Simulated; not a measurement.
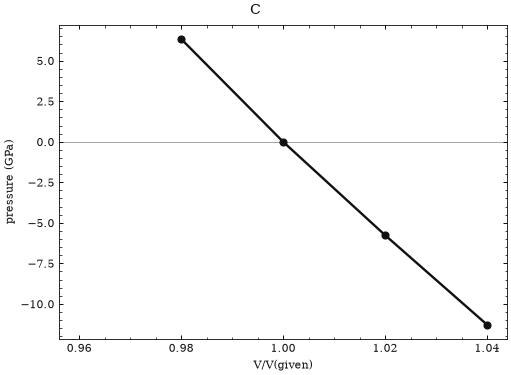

The picture above shows the pressure against V/V(given) for C, space group Pm-3m (No. 221).

Cell as given: a = 1.776 Å, b = 1.776 Å, c = 1.776 Å, α = 90.00°, β = 90.00°, γ = 90.00°; 1 atom.

Computed with an electronic-structure code: periodic Kohn-Sham DFT of a crystal at fixed atoms, scaled to the stated factor times the given cell; pressure positive in compression. Level: PBE.

```
       setting            value
        method  frozen-core PAW
    relativity           scalar
        k mesh         15×15×15
   occupations      Fermi–Dirac
smearing width          0.03 eV
   wave cutoff           420 eV
       PAW set           soft_2
```

V(given) is 5.60 Å³/atom.

The point at V/V(given) 0.96 is left out of the plot. What does the calculation give there?

| V/V(given) | pressure (GPa) |
| --- | --- |
| 0.96 | 13.3 |

Run times: 5 timed runs behind this took 1 to 5.5 s of wall time each (median 1.5 s), on one thread of Intel Xeon Platinum 8488C (Sapphire Rapids). The hosts were shared with other jobs. The program was a development build.
